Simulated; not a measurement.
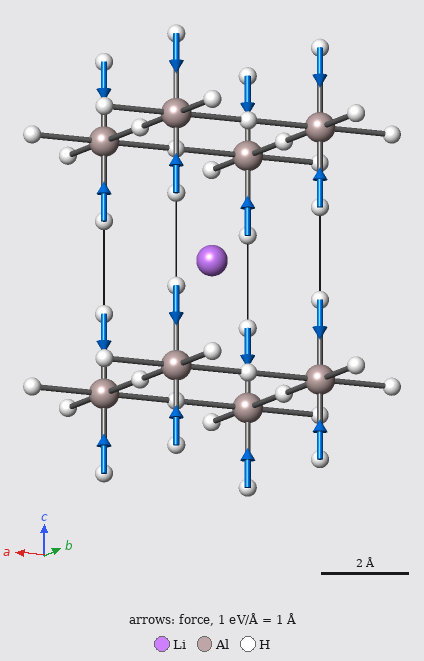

Starting geometry of solid LiAlH₄ (a generated structure, set up in P4/mmm) (coarse preliminary run) with the computed forces as blue arrows. Style: ball-and-stick. Shown: the cell of the calculation, from a free direction.

Method: DFT PBE, scalar-relativistic, plane waves, PAW.

The input:
```yaml
crystal:
  lattice:
    - [3.72532684, 0.0, 0.0]
    - [0.0, 3.72532684, 0.0]
    - [0.0, 0.0, 5.95755715]
  atoms:
    - { symbol: Li, position: [0.5, 0.5, 0.5] }
    - { symbol: Al, position: [0.0, 0.0, 0.0] }
    - { symbol: H, position: [0.0, 0.0, 0.68418629] }
    - { symbol: H, position: [0.5, 0.0, 0.0] }
    - { symbol: H, position: [0.0, 0.5, 0.0] }
    - { symbol: H, position: [0.0, 0.0, 0.31581371] }
basis:
  ecutwfc: 420
kpoints:
  mp_grid: { grid: [6, 6, 4] }
hamiltonian:
  xc: pbe
scf:
  occupations: { method: gaussian, width: 0.1 }
  lower_state_search: "off"
output:
  forces: true
  stress: true
  eigenvalues: true
relax:
  adjacent_minimum: "off"
  f_tol: 0.04
  max_steps: 70
  cell: { stress_tol: 0.4 }
```

Launched with:
```bash
dft run input.yaml --threads 1 --pin off --max-ram 2048MiB --backend cpu --events-out ev --progress --plain --runs-dir out
```

Q: Is this structure relaxed? If not, where do the atoms go?

A: It isn't relaxed: the largest force vector, on H atoms, is 0.94 eV/Å. The atoms end up moving mostly along the starting forces (cosine between the two patterns 1.00). After 4 accepted moves (5 points after the start) the energy has fallen by 111 meV per atom. The largest force component goes from 0.94 to 0.0018 eV/Å. The pressure goes from −7.87 to −0.10 GPa. The SCF was repeated once at an unchanged geometry on a basis and grid sized afresh for the cell, which shifted the energy by 1.1 meV per atom at most. The largest moves relative to the cell, 0.075 Å, are those of H3 and H6. H6 goes along −c. Li and Al stay in place. The volume changes by −22.7 %, with a = b 3.725 → 3.327 Å (−10.7 %), c 5.958 → 5.776 Å (−3.0 %). Among the contacts that change: Al2–H4 1.863 → 1.663 Å, Al2–H3 1.881 → 1.749 Å. The space group stays P4/mmm (No. 123).

The PBE cell relaxation behind this (6 atoms in its input) took 12 s of wall time on one thread of Arm Neoverse V1, with a peak memory of 0.33 GiB. The host was shared with other jobs. The program was a development build.
